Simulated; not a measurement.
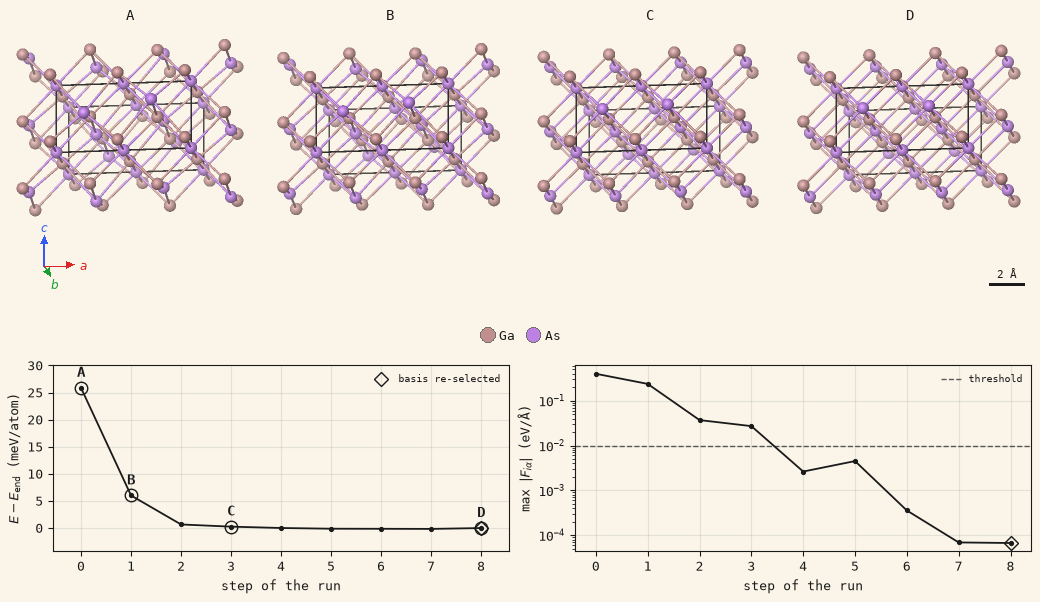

Frames of a relaxation of solid GaAs (a generated structure, set up in Pmma), marked on the history of the run. A ball-and-stick model of the cell of the calculation, seen from a free direction.

These are results of DFT PBE, scalar-relativistic, plane waves, PAW, not measurements.

Input file:
```yaml
crystal:
  lattice:
    - [7.8117732413, 0.0, 0.0]
    - [0.0, 5.2312263989, 0.0]
    - [0.0, 0.0, 3.9621406111]
  atoms:
    - { symbol: Ga, position: [0.75, 0.0, 0.4796572424] }
    - { symbol: Ga, position: [0.0, 0.5, 0.0] }
    - { symbol: Ga, position: [0.25, 0.0, 0.5203427576] }
    - { symbol: Ga, position: [0.5, 0.5, 0.0] }
    - { symbol: As, position: [0.75, 0.5, 0.5856488087] }
    - { symbol: As, position: [0.0, 0.0, 0.0] }
    - { symbol: As, position: [0.25, 0.5, 0.4143511913] }
    - { symbol: As, position: [0.5, 0.0, 0.0] }
basis:
  ecutwfc: 420
kpoints:
  mp_grid: { grid: [6, 8, 10] }
hamiltonian:
  xc: pbe
scf:
  occupations: { method: gaussian, width: 0.1 }
output:
  forces: true
  stress: true
  eigenvalues: true
relax:
  adjacent_minimum: "off"
  f_tol: 0.01
  max_steps: 80
  cell: { stress_tol: 0.05 }
```

Launched with:
```bash
dft run input.yaml --threads 1 --pin off --max-ram 2560MiB --backend cpu --events-out ev --progress --plain --runs-dir out
```

Question: Describe the path.

Answer: The largest moves relative to the cell, 0.32 Å, are those of As5 and As7. As5 goes along −c. By element the largest moves are As 0.32 Å, Ga 0.08 Å. Cell: a 7.812 → 7.657 Å (−2.0 %), b 5.231 → 5.403 Å (+3.3 %), c 3.962 → 3.791 Å (−4.3 %). Volume −3.1 %. Near-neighbour distances that change, for instance: Ga2–As5 3.033 → 2.694 Å, Ga1–As6 2.840 → 2.694 Å, Ga2–As5 (another image) 2.551 → 2.694 Å, Ga2–As6 2.616 → 2.702 Å. Among the angles between lasting bonds that change: As5–Ga1–As5 161.8° → 180.0°, Ga1–As5–Ga1 161.8° → 180.0°, Ga2–As5–Ga4 99.9° → 90.6°. The space group (tolerance 0.01 Å) goes from Pmma (No. 51) to Immm (No. 71). Over 7 accepted moves (8 points after the start) the energy falls by 25.9 meV per atom. Largest force component: 0.4 eV/Å at the start, under 0.0001 eV/Å at the end. Pressure: −0.54 GPa at the start and 0.00 GPa at the end. At 1 point the geometry stayed and the basis and grid were re-selected for the new cell (energy shift of 0.2 meV per atom at most each time). Cost: 16 min on 1 thread of Intel(R) Xeon(R) Processor @ 2.70GHz (shared host), peak memory 1.1 GiB. Energy changes below include the shifts from bases selected anew. From step 0 to 1: As atoms move most (0.14 Å), volume −4.2 %, energy −19.9 meV per atom. From step 1 to 3: As atoms move most (0.12 Å), volume +0.9 %, energy −5.8 meV per atom. From step 3 to 8: As atoms move most (0.07 Å), volume +0.2 %, energy −0.3 meV per atom.

| step | E − E(0), meV/atom | largest force component, eV/Å | pressure, GPa | volume, Å³/atom | note |
| --- | --- | --- | --- | --- | --- |
| 0 | 0.00 | 0.3976 | -0.54 | 20.239 |  |
| 1 | -19.86 | 0.2365 | 1.29 | 19.391 |  |
| 2 | -25.20 | 0.0369 | -0.39 | 19.748 |  |
| 3 | -25.61 | 0.0271 | 0.19 | 19.568 |  |
| 4 | -25.86 | 0.0026 | 0.01 | 19.605 |  |
| 5 | -25.99 | 0.0045 | 0.03 | 19.599 |  |
| 6 | -26.00 | 0.0004 | -0.06 | 19.622 |  |
| 7 | -26.03 | 0.0001 | 0.00 | 19.606 |  |
| 8 | -25.87 | 0.0001 | 0.00 | 19.606 | same geometry, new basis |
